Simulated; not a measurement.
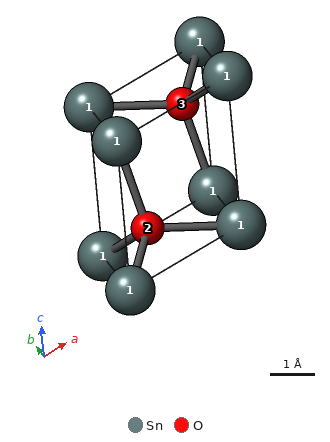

The structure (ball-and-stick view of the reduced cell, seen slightly off an axis; atoms are numbered from 1 in the order of the input). Near neighbours in the crystal (not all of them lie inside the picture): Sn has 8 O at 2.18 to 2.21 Å; O has 4 Sn at 2.18 to 2.21 Å.

# Run report: SnO2, band-structure calculation (part 1 of 2)

SnO2 (Immm, 3 atoms in the cell), computed with DFT, HSE06, plane waves, PAW, no spin polarisation (unnamed code).

The structure was built on a prototype by a generator. The geometry comes from this level: r2SCAN (a point of a series of strains). It belongs to a series of runs on one base structure; here: shear_xy strain -1.7%. Figures and captions count atoms from 1; the log counts them from 0 in places.

Log
```
Warning: output.stress: scf.convergence.dr2_threshold = 1e-7 eV (the SCF's general default) is looser than the 3e-10 eV advised for a printed stress (1e-10 eV for each atom of the cell: 3). What an SCF threshold leaves in a stress goes as its square root, and in the free energy as the threshold itself, and one threshold admits the most on a small cell: of the crystals measured, under no hybrid functional and no lock of the moments, on runs that ended without the residual-converged pass, on stresses that held no estimate of that error, the worst erred by over 100 MPa in a component at 1e-7 eV an atom and by under 5 at 1e-10. Set scf.convergence.dr2_threshold to 3e-10 eV or tighter. The threshold is an SCF's pass mark: one that does not reach it within its budget of iterations ends unconverged, or closes short of it on a stop that the run arms, and scf.convergence.dr2_threshold's page says what that costs each kind of run
Warning: output.stress: scf.exx.energy_threshold = 1e-6 eV is looser than the 3e-8 eV advised for a stress under a hybrid functional (1e-8 eV for each atom of the cell: 3). Every SCF of the exchange loop can meet its threshold on dr2 while the loop round them stops early: no threshold on dr2 bounds what that leaves in the stress. Set scf.exx.energy_threshold to 3e-8 eV or tighter. The threshold is the loop's pass mark: a loop that does not reach it within its budget of cycles ends unconverged, and scf.exx.energy_threshold's page has the law
scf.n_extra_bands = 4 over 13 filled bands (N_el = 26.0): the run solves 17 bands
Engine: dft, aarch64-unknown-linux-gnu
Pseudopotentials: kind: paw
Pseudopotential: Sn, paw, valence charge 14, recommended cutoff 420 eV (normal), Sn.paw
Pseudopotential: O, paw, valence charge 6, recommended cutoff 420 eV (normal), O.paw
Functional definition: HSE06
  parameter a = 0.25
  parameter omega = 0.11/bohr
  exchange = pbe_x - a*pbe_x_sr(omega) + a*exact_x_sr(omega)
  correlation = pbe_c
davidson cushion auto → on  (no smearing: the cushion is to keep the highest requested band from converging to the state above it; pin scf.eigensolver.cushion to override)
Crystal: 3 atoms, lattice volume = 32.520 Å³
Basis set: ecut = 420 eV, 619 PW (Γ), exchange–correlation on 48×48×48 points (8 copies of the dense FFT grid, shifted against one another)
Bands: 17, of which v1, the nominal top of the filled ones, is band 13 counted from 1 (12 counted from 0)
Symmetry: 8 space group operations
Space group: Immm (ITA 71), of the structure as read, at distance tolerance 3.2e-5 Å
k-points: 46 of 216
Non-local potential: Sn, projectors of the file, l = 0: 2, l = 1: 2, l = 2: 2, l = 3: 2
Non-local potential: O, projectors of the file, l = 0: 2, l = 1: 2, l = 2: 1
PAW form: soft (Blöchl's): semilocal exchange-correlation on the pseudo side does not see the compensation charge
PAW frozen core: Sn, regenerated for the run's functional, and the local potential with it (the file was generated under x = pbe(κ = 0.804, μ = 0.2195149727645171), c = pbe(β = 0.06672455060314922))
PAW frozen core: O, regenerated for the run's functional, and the local potential with it (the file was generated under x = pbe(κ = 0.804, μ = 0.2195149727645171), c = pbe(β = 0.06672455060314922))
PAW one-centre angular grid: Sn, 590 points (default); XC on 64 Gauss nodes
PAW one-centre angular grid: O, 110 points (default); XC on 96 Gauss nodes
Initial density: superposition of atomic densities (neutral atoms: chi_scale 0, normalization atom), corrected by the library's trained network
Initial wavefunctions: pseudopotential atomic-orbital guess
Functional: x = pbe(κ = 0.804, μ = 0.2195149727645171), c = pbe(β = 0.06672455060314922), warm-up for x = pbe(κ = 0.804, μ = 0.2195149727645171) + 0.25 (exact − pbe) at short range (hse, ω = 0.20786987370883472 Å⁻¹), c = pbe(β = 0.06672455060314922); HSE06 as pw.x's `hse` composes it (authors' and Libxc's form: `xc: wpbeh`)
SCF iter   1: F=—  HF=-7158.188224 eV  |F-HF|=—  |Δ(HF+E_count)|=         —  Δρ=5.39e-3  dr2=8.57e-3  ethr=1.77e-3  ⟨swp⟩=6.7  Hψ=3513  notcnv=0
preconditioner: auto → none  [insulator: Δε(μ)=0.372 eV  Ē_g=20.047 eV  n_scr=14 (ndim 8)  ℏωp=33.2 eV  f_vac=0.033]
SCF iter   2: F=—  HF=-7158.188705 eV  |F-HF|=—  |Δ(HF+E_count)|=   4.82e-4  Δρ=3.06e-3  dr2=2.10e-3  ethr=3.30e-5  ⟨swp⟩=4.0  Hψ=2549  notcnv=0
iter 3 solved again at ethr=2.63e-7 eV; its pass at ethr=8.09e-6 eV (dr2=6.85e-5 eV) is discarded
SCF iter   3: F=—  HF=-7158.188315 eV  |F-HF|=—  |Δ(HF+E_count)|=   3.90e-4  Δρ=6.39e-4  dr2=6.82e-5  ethr=2.63e-7  ⟨swp⟩=3.8  Hψ=4197  notcnv=0
SCF iter   4: F=-7158.188562 eV  HF=-7158.188560 eV  |F-HF|=1.20e-6  |Δ(HF+E_count)|=   2.46e-4  Δρ=5.08e-5  dr2=5.13e-7  ethr=2.62e-7  ⟨swp⟩=4.2  Hψ=2294  notcnv=0
SCF 1 stopped early in 4 iterations: F = -7158.188562 eV  dr2 = 5.13e-7
  greatest PAW one-centre occupation: 0.995 electrons in one spin orbital (limit 2), on the Sn atom at site 0 (counted from 0), in its partial waves of l = 2
Initial density: handed on by an earlier stage of this run
Initial wavefunctions: those handed on with the density
Functional: x = pbe(κ = 0.804, μ = 0.2195149727645171) + 0.25 (exact − pbe) at short range (hse, ω = 0.20786987370883472 Å⁻¹), c = pbe(β = 0.06672455060314922); HSE06 as pw.x's `hse` composes it (authors' and Libxc's form: `xc: wpbeh`)
Exchange kernel: α = 0.2500, screened, ω = 0.2079 Å⁻¹, Wigner–Seitz truncation, v(0) = 1045.6450 eV·Å³, q-mesh 6×6×6, nearest image of the exchange supercell L = 21.32 Å, pair-density grid 15×15×15, without the augmentation charges, whose exchange is taken in its separable form by FFT convolution over the k-point mesh (sized by the pseudopotential files, 20×20×20 at the most), smooth part of the exact exchange by density-matrix convolution
Frozen-core exchange: fock
SCF iter   1: F=—  HF=-7161.847766 eV  |F-HF|=—  |Δ(HF+E_count)|=         —  Δρ=1.20e-2  dr2=3.50e-2  ethr=1.97e-8  ⟨swp⟩=9.1  Hψ=5368  notcnv=0
preconditioner: auto → none  [insulator: Δε(μ)=1.709 eV  Ē_g=22.739 eV  n_scr=14 (ndim 8)  ℏωp=33.2 eV  f_vac=0.040]
SCF iter   2: F=—  HF=-7161.838046 eV  |F-HF|=—  |Δ(HF+E_count)|=   9.72e-3  Δρ=6.72e-3  dr2=6.87e-3  ethr=1.97e-8  ⟨swp⟩=6.6  Hψ=4056  notcnv=0  defer=14
SCF iter   3: F=—  HF=-7161.850463 eV  |F-HF|=—  |Δ(HF+E_count)|=   1.24e-2  Δρ=3.33e-3  dr2=3.11e-3  ethr=1.97e-8  ⟨swp⟩=5.6  Hψ=3750  notcnv=0  defer=5
SCF iter   4: F=—  HF=-7161.849516 eV  |F-HF|=—  |Δ(HF+E_count)|=   9.47e-4  Δρ=3.71e-4  dr2=9.23e-5  ethr=1.97e-8  ⟨swp⟩=5.1  Hψ=3453  notcnv=0  defer=1
SCF iter   5: F=—  HF=-7161.849744 eV  |F-HF|=—  |Δ(HF+E_count)|=   2.28e-4  Δρ=4.45e-4  dr2=6.01e-5  ethr=1.97e-8  ⟨swp⟩=4.3  Hψ=2856  notcnv=0
SCF iter   6: F=-7161.849726 eV  HF=-7161.849726 eV  |F-HF|=4.70e-7  |Δ(HF+E_count)|=   1.75e-5  Δρ=5.27e-5  dr2=5.49e-7  ethr=1.97e-8  ⟨swp⟩=4.0  Hψ=2680  notcnv=0
SCF 2 stopped early in 6 iterations: F = -7161.849726 eV  dr2 = 5.49e-7
  Residual-converged pass: ⟨swp⟩=2.9  Hψ=2171  notcnv=0  max |occ|·‖R‖ = 6.7e-6 eV (tolerance 6.7e-6 eV)  dr2=5.51e-7  dr2_onsite=2.08e-7  max |Δocc| = 0.0e0
hybrid outer 1: dexx = +1.510e-2 eV, tail = 6.77e-5 eV
Exchange kernel: α = 0.2500, screened, ω = 0.2079 Å⁻¹, Wigner–Seitz truncation, v(0) = 1045.6450 eV·Å³, q-mesh 6×6×6, nearest image of the exchange supercell L = 21.32 Å, pair-density grid 15×15×15, without the augmentation charges, whose exchange is taken in its separable form by FFT convolution over the k-point mesh (sized by the pseudopotential files, 20×20×20 at the most), smooth part of the exact exchange by density-matrix convolution
Frozen-core exchange: fock
SCF iter   1: F=—  HF=-7161.849433 eV  |F-HF|=—  |Δ(HF+E_count)|=         —  Δρ=3.93e-5  dr2=2.71e-7  ethr=1.30e-6  ⟨swp⟩=3.4  Hψ=1887  notcnv=0
preconditioner: auto → none  [insulator: Δε(μ)=1.711 eV  Ē_g=22.787 eV  n_scr=14 (ndim 8)  ℏωp=33.2 eV  f_vac=0.044]
SCF iter   2: F=—  HF=-7161.849434 eV  |F-HF|=—  |Δ(HF+E_count)|=   1.60e-6  Δρ=3.06e-5  dr2=1.34e-7  ethr=8.56e-10  ⟨swp⟩=4.9  Hψ=3387  notcnv=0
SCF iter   3: F=—  HF=-7161.849434 eV  |F-HF|=—  |Δ(HF+E_count)|=   3.46e-8  Δρ=7.01e-6  dr2=1.17e-8  ethr=4.95e-10  ⟨swp⟩=3.0  Hψ=2043  notcnv=0
SCF iter   4: F=—  HF=-7161.849434 eV  |F-HF|=—  |Δ(HF+E_count)|=   7.45e-8  Δρ=5.64e-6  dr2=5.50e-9  ethr=1.52e-11  ⟨swp⟩=4.8  Hψ=3280  notcnv=0  defer=4
SCF iter   5: F=-7161.849434 eV  HF=-7161.849434 eV  |F-HF|=4.55e-12  |Δ(HF+E_count)|=   1.73e-9  Δρ=2.51e-7  dr2=4.87e-11  ethr=1.52e-11  ⟨swp⟩=3.1  Hψ=2265  notcnv=0
SCF 3 converged in 5 iterations: F = -7161.849434 eV  dr2 = 4.87e-11
  Residual-converged pass: ⟨swp⟩=3.0  Hψ=1898  notcnv=0  max |occ|·‖R‖ = 3.3e-7 eV (tolerance 3.3e-7 eV)  dr2=4.90e-11  dr2_onsite=3.54e-12  max |Δocc| = 0.0e0
```

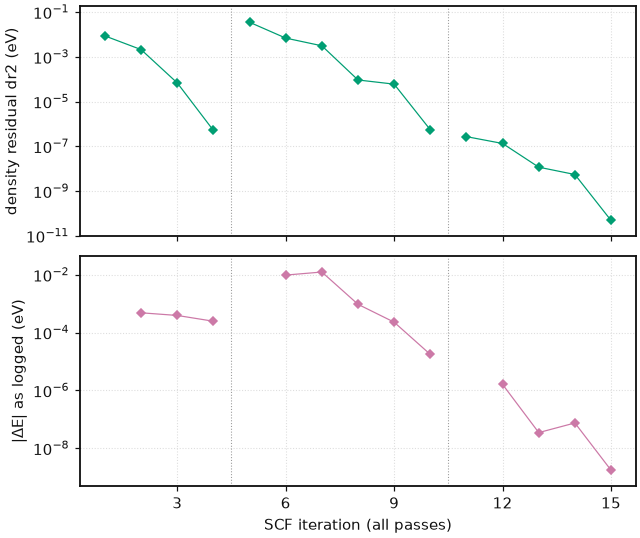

Convergence of the self-consistent field: density residual dr2 and size of the energy change against the SCF iteration. The run starts with a semilocal functional; after that each stretch between dotted lines is one SCF of the hybrid functional between two exact rebuilds of the exchange operator by the outer loop. Early passes are stopped at a loose threshold. The passes take 4, 6 and 5 iterations.

```
hybrid outer 2: dexx = +4.775e-7 eV, tail = 1.14e-8 eV, Δε = 4.36e-3 eV (about 9.71e-5 eV left of the loop's levels), ΔF = 3.67e-4 eV/Å (tail 1.17e-4)
NSCF: frozen V_eff on 7 k-points
hybrid SCF converged: 2 outer / 11 inner (+4 warm-up), last move |dexx| = 4.77e-7 eV, tail = 1.14e-8 eV
Stability not checked: this state was not tested for a lower state beside it, because the functional holds exact exchange (a hybrid, or Hartree-Fock), whose exchange loop this test does not read (fock_operator; see scf.lower_state_search)
Free energy (F): -7161.849434 eV
Frozen-core exchange: fock
Harris-Foulkes:  -7161.849434 eV  (|F-HF|=4.55e-12)
Internal energy: -7161.849434 eV  (E = F + TS)
E sigma→0 (E₀):  -7161.849434 eV
Fermi energy:    10.679053 eV
--- Per-component energies (eV) ---
  E_band       = -60.152112
  E_kinetic    = 543.966697
  E_local      = -1179.455276  (includes V_loc(G=0)·N_el)
  E_nonlocal   = 64.085931
  E_hartree    = 647.262384
  E_xc         = -416.514052
  E_vxc        = -224.607247  (∫ρ·V_xc dr)
  E_exx        = -75.912690  (= α·E_x^exact, valence–valence)
  E_paw        = -4505.169216  (= ΣΔE_a)
  E_vpaw       = -406.845936  (= ΣTr[D̂ρ^β])
  E_aug_tail   = 0.004871  (compensation charges beyond the density's cutoff)
  E_ewald      = -2240.323637
  E_core_change = 0.205553  (= ΣΔE_core)
  E_smearing   = -0.000000  (= −TS)
  E_closure    = 0.000000  (closes the sum)
  Σ components = -7161.849434   (vs F -7161.849434, Δ=9.09e-13)
--- Forces (eV/Å), atoms counted from 1 ---
  atom   1  Sn     0.00000000    -0.00000000    -0.00000000
  atom   2  O     -0.00000000     0.00000000    -0.01245551
  atom   3  O      0.00000000    -0.00000000     0.01245551
  max |Σ_I F_I| component: 3.47e-18 eV/Å
--- Stress (GPa, compression-positive) ---
       -2.641758       0.167690       0.000000
        0.167690      -2.641758      -0.000000
        0.000000      -0.000000      -2.666236
  P = ⅓ Tr σ = -2.6499 GPa (-26.499 kbar)
--- Band table (eV; the first three rows and the last of 46) ---
  k-point 0: bands = ["-11.4619", "-11.4587", "-11.4576", "-11.2463", "-11.2462", "-10.7527", "-6.6558", "7.4580", "7.5089", "7.5679", "9.1601", "9.2144", "9.2687", "12.3905", "19.3175", "19.5022", "19.6810"]
  k-point 1: bands = ["-11.6004", "-11.4365", "-11.4349", "-11.2476", "-11.2461", "-10.4366", "-6.6263", "6.5945", "7.3276", "7.3784", "8.0557", "8.9875", "9.0407", "14.2764", "19.3906", "20.0591", "20.3068"]
```

Cost: the HSE06 single point behind this (3 atoms in its input) took 37 s of wall time on 4 threads (processor not recorded). Launch command: `dft run input.yaml --threads 4 --pin off --max-ram 3686MiB --backend cpu --events-out ev --progress --plain --runs-dir out`. The unnamed code was a development build.
